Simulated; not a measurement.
**Gd: a changed input and its effect**

System: Gd (Fm-3m, 1 atom in the cell).
Method of the first run: DFT PBE, scalar-relativistic, plane waves, PAW, spin-polarised.

The structure was made by a generator; it need not be a known phase. Text and figures count atoms from 1; the logs count them from 0 in places.

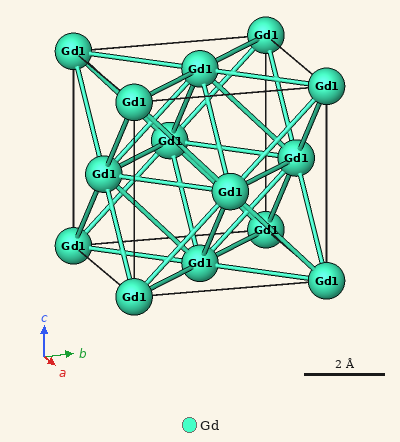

The input geometry (ball-and-stick view of the cell 4 times as large as that of the calculation, set on its symmetry axes, seen slightly off an axis; atoms are numbered from 1 in the order of the input).

**Input file, the first run**
```yaml
crystal:
  lattice:
    - [0.0, 2.5466044155, 2.5466044155]
    - [2.5466044155, 0.0, 2.5466044155]
    - [2.5466044155, 2.5466044155, 0.0]
  atoms:
    - { symbol: Gd, position: [0.0, 0.0, 0.0], spin: 7.94 }
basis:
  ecutwfc: 600
  ecutrho_ratio: 5
kpoints:
  mp_grid: { grid: [6, 6, 6] }
hamiltonian:
  xc: pbe
scf:
  occupations: { method: gaussian, width: 0.05 }
output:
  forces: true
  stress: true
  eigenvalues: true
  populations: true
magnetization:
  spin_polarized: true
```

Hardware: 4 threads of an x86-64 CPU, shared host.

**Output, shortened to warnings, some set-up lines, iterations and results (the first run)**
```
Warning: where an SCF of this run starts from atoms to list the orders of its open shells, Gd (site 0, from 0) starts with 6.64 μB on its 4f shell and 0.64 μB on its 5d shell, in the place of the 7.94 μB that the deck gives it: its open shells can hold no more by Hund's first rule. To start from spheres of the given moment, type scf.initial_density.shell_occupations: []
Basis set: ecut = 600 eV, 1067 PW (Γ), exchange–correlation on 72×72×72 points (8 copies of the dense FFT grid, shifted against one another)
Symmetry: 48 space group operations
k-points: 16 of 216
Initial density: superposition of atomic densities (chi_scale 0.1, normalization cell)
[...]
SCF iter   1: F=—  HF=-9331.927696 eV  |F-HF|=—  |Δ(HF+E_count)|=         —  Δρ=2.86e-2 (↑7.96e-3 ↓2.86e-2)  dr2=1.72e-1  dr2_m=9.23e-2  M=7.269 μB ∫|m|=7.269 μB  β_m=0.30  …
SCF iter   2: F=—  HF=-9331.998570 eV  |F-HF|=—  |Δ(HF+E_count)|=   7.09e-2  Δρ=2.43e-2 (↑6.98e-3 ↓2.43e-2)  dr2=1.28e-1  dr2_m=6.75e-2  M=7.293 μB ∫|m|=7.293 μB  β_m=0.36  …
SCF iter   3: F=—  HF=-9332.135577 eV  |F-HF|=—  |Δ(HF+E_count)|=   1.37e-1  Δρ=1.17e-2 (↑2.33e-3 ↓1.17e-2)  dr2=3.95e-2  dr2_m=1.29e-2  M=7.378 μB ∫|m|=7.378 μB  β_m=0.55  …
SCF iter   4: F=—  HF=-9332.174832 eV  |F-HF|=—  |Δ(HF+E_count)|=   3.93e-2  Δρ=2.43e-3 (↑1.64e-3 ↓2.43e-3)  dr2=2.14e-3  dr2_m=3.10e-4  M=7.406 μB ∫|m|=7.406 μB  β_m=0.59  …
SCF iter   5: F=—  HF=-9332.176179 eV  |F-HF|=—  |Δ(HF+E_count)|=   1.35e-3  Δρ=1.19e-3 (↑4.25e-4 ↓1.19e-3)  dr2=1.88e-4  dr2_m=1.77e-4  M=7.405 μB ∫|m|=7.405 μB  β_m=0.74  …
SCF iter   6: F=—  HF=-9332.177317 eV  |F-HF|=—  |Δ(HF+E_count)|=   1.14e-3  Δρ=5.82e-4 (↑1.88e-4 ↓5.82e-4)  dr2=6.80e-5  dr2_m=4.26e-5  M=7.404 μB ∫|m|=7.404 μB  β_m=0.81  …
SCF iter   7: F=—  HF=-9332.177610 eV  |F-HF|=—  |Δ(HF+E_count)|=   2.93e-4  Δρ=9.01e-5 (↑3.76e-5 ↓9.01e-5)  dr2=1.49e-6  dr2_m=1.03e-6  M=7.404 μB ∫|m|=7.404 μB  β_m=0.91  …
SCF iter   8: F=—  HF=-9332.177622 eV  |F-HF|=—  |Δ(HF+E_count)|=   1.23e-5  Δρ=2.89e-5 (↑1.59e-5 ↓2.89e-5)  dr2=9.37e-8  dr2_m=1.45e-7  M=7.403 μB ∫|m|=7.403 μB  β_m=0.95  …
SCF iter   9: F=—  HF=-9332.177623 eV  |F-HF|=—  |Δ(HF+E_count)|=   1.26e-6  Δρ=8.44e-6 (↑4.17e-6 ↓8.44e-6)  dr2=1.85e-8  dr2_m=1.01e-8  M=7.402 μB ∫|m|=7.402 μB  β_m=0.98  …
SCF iter  10: F=-9332.177624 eV  HF=-9332.177624 eV  |F-HF|=5.64e-11  |Δ(HF+E_count)|=   5.18e-8  Δρ=8.86e-7 (↑8.86e-7 ↓5.52e-7)  dr2=4.70e-10  dr2_m=9.03e-11  M=7.402 μB …
SCF 1 converged in 10 iterations: F = -9332.177624 eV  dr2 = 4.70e-10
the search or the solves at the SCF's close seem to have found levels that the self-consistency loop had missed (the run counts 1). By its estimate they hold under 1e-12 electrons; where the run keeps them, the occupations were computed again with them
SCF converged after 10 iterations
Magnetization: 7.4024 μB (12.7012 up, 5.2988 down)
Absolute magnetization: 7.4024 μB (∫|ρ↑−ρ↓|, with the PAW one-centre terms)
Spin contamination: 0.0066 ħ² per cell (⟨S²⟩ above its minimum at these occupations)
Per-site moments (μB) at R_I (Å): [(7.2152754502348655, 1.4855950322397147)]
Free energy (F): -9332.177624 eV
Harris-Foulkes:  -9332.177624 eV  (|F-HF|=5.64e-11)
Internal energy: -9332.176245 eV  (E = F + TS)
E sigma→0 (E₀):  -9332.176934 eV
Entropy (-TS):   -0.001378 eV (-1.378 meV/atom)
Fermi energy:    12.319150 eV
--- Per-component energies (eV) ---
  E_band       = -30.915213
  E_kinetic    = 401.925988
  E_local      = -2117.388747  (includes V_loc(G=0)·N_el)
  E_nonlocal   = 290.181141
  E_hartree    = 875.323421
  E_xc         = -232.600121
  E_vxc        = -252.076417  (∫ρ·V_xc dr)
  E_paw        = -6449.703456  (= ΣΔE_a)
  E_vpaw       = -104.202902  (= ΣTr[D̂ρ^β])
  E_aug_tail   = 0.000000  (compensation charges beyond the density's cutoff)
  E_ewald      = -2099.914471
  E_smearing   = -0.001378  (= −TS)
  E_closure    = 0.000000  (closes the sum)
  Σ components = -9332.177624   (vs F -9332.177624, Δ=0.00e0)
--- Forces (eV/Å), atoms counted from 1 ---
  atom   1  Gd    -0.00000000    -0.00000000    -0.00000000
  max |Σ_I F_I| component: 5.75e-32 eV/Å
--- Stress (GPa, compression-positive) ---
       -0.211885      -0.000000      -0.000000
        0.000000      -0.211885       0.000000
        0.000000       0.000000      -0.211885
  P = ⅓ Tr σ = -0.2119 GPa (-2.119 kbar)
--- Löwdin populations: 1 site ---
  site symbol       q [e]    m [muB]
     0     Gd     17.9638     7.3908
  spilling = 0.002010 (of n_electrons = 18.000000)
```

The input of the second run differs as follows (lines with − go, lines with + come):
```diff
-    - [0.0, 2.5466044155, 2.5466044155]
-    - [2.5466044155, 0.0, 2.5466044155]
-    - [2.5466044155, 2.5466044155, 0.0]
+    - [0.0, 2.5500089709, 2.5500089709]
+    - [2.5500089709, 0.0, 2.5500089709]
+    - [2.5500089709, 2.5500089709, 0.0]
-    - { symbol: Gd, position: [0.0, 0.0, 0.0], spin: 7.94 }
+    - { symbol: Gd, position: [0.0, 0.0, 0.0], spin: 7.0 }
```

How does the second run compare with the first run?

With the same functional and potentials, the second run lies 0.23 meV per atom higher. The volume per atom goes from 33.03 to 33.16 Å³. The SCF takes 11 iterations against 10.

**Output, shortened to warnings, some set-up lines, iterations and results (the second run)**
```
Basis set: ecut = 600 eV, 1067 PW (Γ), exchange–correlation on 72×72×72 points (8 copies of the dense FFT grid, shifted against one another)
Symmetry: 48 space group operations
k-points: 16 of 216
Initial density: superposition of atomic densities (chi_scale 0.1, normalization cell)
[...]
SCF iter   1: F=—  HF=-9331.954558 eV  |F-HF|=—  |Δ(HF+E_count)|=         —  Δρ=2.81e-2 (↑7.70e-3 ↓2.81e-2)  dr2=1.61e-1  dr2_m=9.08e-2  M=7.085 μB ∫|m|=7.085 μB  β_m=0.30  …
SCF iter   2: F=—  HF=-9332.012734 eV  |F-HF|=—  |Δ(HF+E_count)|=   5.82e-2  Δρ=2.38e-2 (↑6.66e-3 ↓2.38e-2)  dr2=1.21e-1  dr2_m=6.52e-2  M=7.121 μB ∫|m|=7.121 μB  β_m=0.38  …
SCF iter   3: F=—  HF=-9332.135728 eV  |F-HF|=—  |Δ(HF+E_count)|=   1.23e-1  Δρ=1.14e-2 (↑2.70e-3 ↓1.14e-2)  dr2=3.98e-2  dr2_m=1.26e-2  M=7.275 μB ∫|m|=7.275 μB  β_m=0.59  …
SCF iter   4: F=—  HF=-9332.173706 eV  |F-HF|=—  |Δ(HF+E_count)|=   3.80e-2  Δρ=2.76e-3 (↑1.88e-3 ↓2.76e-3)  dr2=3.88e-3  dr2_m=4.98e-4  M=7.376 μB ∫|m|=7.376 μB  β_m=0.79  …
SCF iter   5: F=—  HF=-9332.177430 eV  |F-HF|=—  |Δ(HF+E_count)|=   3.72e-3  Δρ=7.83e-4 (↑7.03e-4 ↓7.83e-4)  dr2=9.11e-4  dr2_m=4.48e-5  M=7.401 μB ∫|m|=7.401 μB  β_m=0.85  …
SCF iter   6: F=—  HF=-9332.177393 eV  |F-HF|=—  |Δ(HF+E_count)|=   3.73e-5  Δρ=2.75e-4 (↑2.75e-4 ↓2.15e-4)  dr2=5.23e-5  dr2_m=2.73e-6  M=7.406 μB ∫|m|=7.406 μB  β_m=0.93  …
SCF iter   7: F=—  HF=-9332.177392 eV  |F-HF|=—  |Δ(HF+E_count)|=   9.23e-7  Δρ=1.17e-4 (↑1.07e-4 ↓1.17e-4)  dr2=1.16e-5  dr2_m=1.97e-6  M=7.406 μB ∫|m|=7.406 μB  β_m=0.90  …
SCF iter   8: F=—  HF=-9332.177396 eV  |F-HF|=—  |Δ(HF+E_count)|=   4.15e-6  Δρ=4.27e-5 (↑4.27e-5 ↓3.36e-5)  dr2=2.06e-6  dr2_m=1.10e-7  M=7.406 μB ∫|m|=7.406 μB  β_m=0.95  …
SCF iter   9: F=—  HF=-9332.177396 eV  |F-HF|=—  |Δ(HF+E_count)|=   9.64e-8  Δρ=2.66e-5 (↑9.51e-6 ↓2.66e-5)  dr2=2.06e-7  dr2_m=7.04e-8  M=7.406 μB ∫|m|=7.406 μB  β_m=0.89  …
SCF iter  10: F=—  HF=-9332.177397 eV  |F-HF|=—  |Δ(HF+E_count)|=   3.59e-7  Δρ=2.79e-6 (↑1.93e-6 ↓2.79e-6)  dr2=1.84e-9  dr2_m=1.17e-9  M=7.406 μB ∫|m|=7.406 μB  β_m=0.94  …
SCF iter  11: F=-9332.177397 eV  HF=-9332.177397 eV  |F-HF|=1.43e-8  |Δ(HF+E_count)|=   5.65e-9  Δρ=7.03e-6 (↑1.16e-6 ↓7.03e-6)  dr2=1.37e-8  dr2_m=4.06e-9  M=7.406 μB …
SCF 1 converged in 11 iterations: F = -9332.177397 eV  dr2 = 1.37e-8
the search or the solves at the SCF's close seem to have found levels that the self-consistency loop had missed (the run counts 1). By its estimate they hold under 1e-12 electrons; where the run keeps them, the occupations were computed again with them
SCF converged after 11 iterations
Magnetization: 7.4057 μB (12.7028 up, 5.2972 down)
Absolute magnetization: 7.4057 μB (∫|ρ↑−ρ↓|)
Spin contamination: 0.0066 ħ² per cell (⟨S²⟩ above its minimum at these occupations)
Per-site moments (μB) at R_I (Å): [(7.21719760149522, 1.4875811242131838)]
Free energy (F): -9332.177397 eV
Harris-Foulkes:  -9332.177397 eV  (|F-HF|=1.43e-8)
Internal energy: -9332.176097 eV  (E = F + TS)
E sigma→0 (E₀):  -9332.176747 eV
Entropy (-TS):   -0.001300 eV (-1.300 meV/atom)
Fermi energy:    12.263872 eV
--- Per-component energies (eV) ---
  E_band       = -32.011277
  E_kinetic    = 401.828741
  E_local      = -2121.846972  (includes V_loc(G=0)·N_el)
  E_nonlocal   = 290.221577
  E_hartree    = 877.014803
  E_xc         = -232.558022
  E_vxc        = -252.019691  (∫ρ·V_xc dr)
  E_paw        = -6449.725380  (= ΣΔE_a)
  E_vpaw       = -104.231376  (= ΣTr[D̂ρ^β])
  E_aug_tail   = 0.000000  (compensation charges beyond the density's cutoff)
  E_ewald      = -2097.110843
  E_smearing   = -0.001300  (= −TS)
  E_closure    = 0.000000  (closes the sum)
  Σ components = -9332.177397   (vs F -9332.177397, Δ=0.00e0)
--- Forces (eV/Å), atoms counted from 1 ---
  atom   1  Gd    -0.00000000    -0.00000000     0.00000000
  max |Σ_I F_I| component: 4.72e-32 eV/Å
--- Stress (GPa, compression-positive) ---
       -0.337046       0.000000      -0.000000
        0.000000      -0.337046       0.000000
        0.000000       0.000000      -0.337046
  P = ⅓ Tr σ = -0.3370 GPa (-3.370 kbar)
--- Löwdin populations: 1 site ---
  site symbol       q [e]    m [muB]
     0     Gd     17.9632     7.3937
  spilling = 0.002044 (of n_electrons = 18.000000)
```

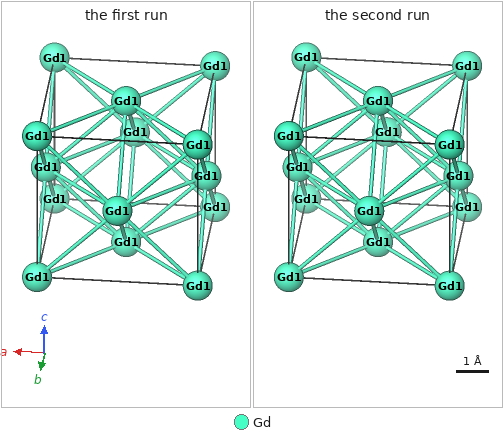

The two input geometries at one scale (ball-and-stick view of the cell 4 times as large as that of the calculation, set on its symmetry axes, seen at an oblique angle). No atom moves by more than 0.005 Å relative to the cell. Cell: a = b = c 5.093 → 5.100 Å (+0.1 %). Volume +0.4 %. Among the contacts that change: Gd1–Gd1 3.601 → 3.606 Å.

**The two runs side by side**

```csv
quantity,the first run,the second run
outcome,converged,converged
free energy per atom (eV),−9332.1776,−9332.1774
"energy per atom, smearing taken to zero (eV)",−9332.1769,−9332.1767
gap on the mesh (eV),0.00,0.00
net moment of the cell (μB),7.40,7.41
absolute moment of the cell (μB),7.40,7.41
pressure (GPa),−0.21,−0.34
volume per atom (Å³),33.03,33.16
largest force (eV/Å),0.000,0.000
SCF iterations,10,11
irreducible k-points,16,16
plane waves at Γ,1067,1067
wall time (shared host),1.3 s,1.4 s
```
